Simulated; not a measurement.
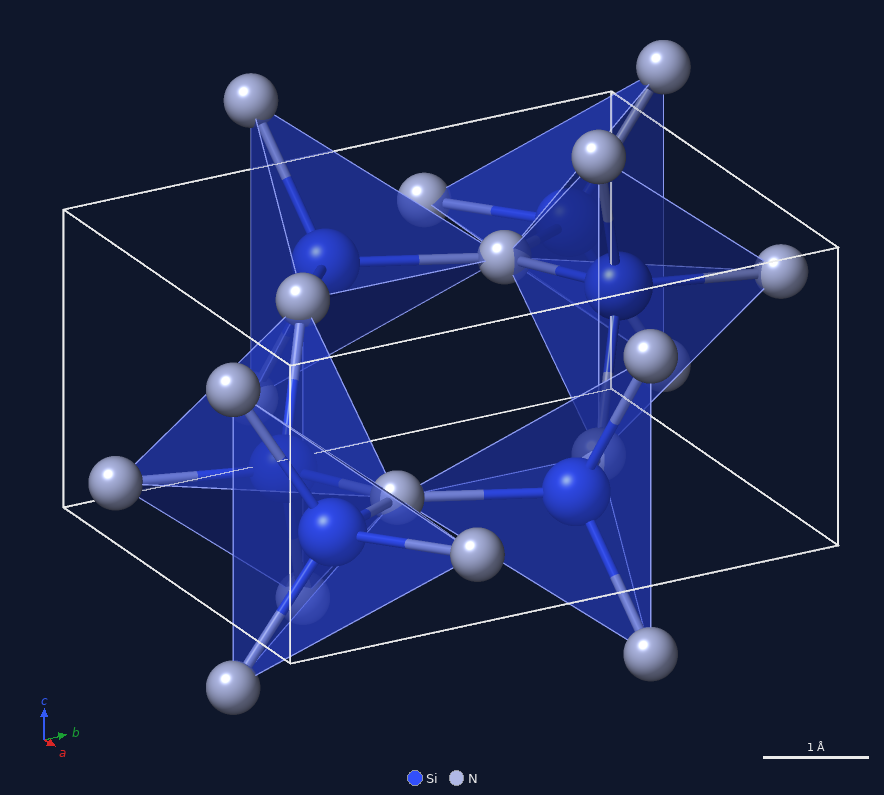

We look at a polyhedral model of the crystal slightly off an axis. One unit cell is outlined, and atoms on its boundary appear in each equivalent place. Some atoms of the next cells are drawn as well.

The bonds drawn are N–Si up to 2.11 Å (cut-off distances).

The composition is Si3N4.

### Describe the environment of the Si atoms.

Four N in a tetrahedral arrangement at about 1.7 to 1.8 Å.

### What is the coordination of N?

Each N has three Si in a distorted trigonal planar arrangement at about 1.7 to 1.8 Å.

### In how many dimensions do the bonds extend?

The bonds build a three-dimensional framework.

### Identify the polyhedra and their connectivity.

The polyhedra are SiN4 tetrahedra; they share corners.

Origin of the cell: a structure as deposited in the Crystallography Open Database. The cell was then strained or its atoms displaced on purpose. It was run through an electronic-structure code as a DFT input.

At this level of theory the cell isn't at rest (compressed, at 6 GPa and force components up to 1.8 eV/Å), so its distances can differ from those at equilibrium, the more so the softer the solid.

Time and hardware: the run behind this (14 atoms in its input) took 21 s of wall time on one thread of AMD EPYC 9R45 (Zen 5). The command was `dft run input.yaml --threads 1 --pin off --max-ram 3072MiB --backend cpu --events-out ev --progress --plain --runs-dir out`. The host was shared, and the program was a development build.
